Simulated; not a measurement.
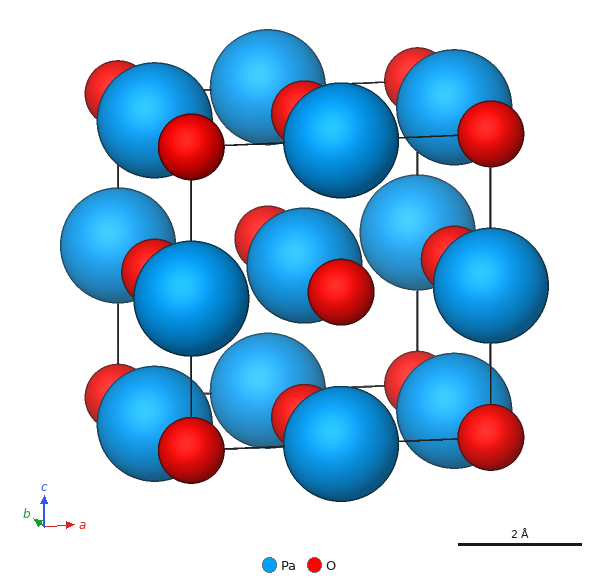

A spheres-only rendering, viewed slightly off an axis. The lines enclose the conventional unit cell; boundary atoms appear with their images.

The lattice constants are a = 5.04 Å, b = 5.04 Å, c = 5.04 Å, α = 90.00°, β = 90.00°, γ = 90.00°.

Question: Read off the composition.

Answer: PaO. The cell holds 4 Pa, 4 O, counting shared atoms by their share.

Question: To which lattice type does it belong?

Answer: Face-centred cubic.

Question: Determine the space group.

Answer: Fm-3m (No. 225), with Pa on 4b and O on 4a.

The structure was taken from a structure type known for this compound. Earlier steps of the study may have refined or changed the cell and positions. The program was used for an electronic-structure calculation on it.

A run of the calculation behind this (2 atoms in its input, 2 SCF iterations) took 58 s on 4 threads (processor not recorded). The program was a development build.
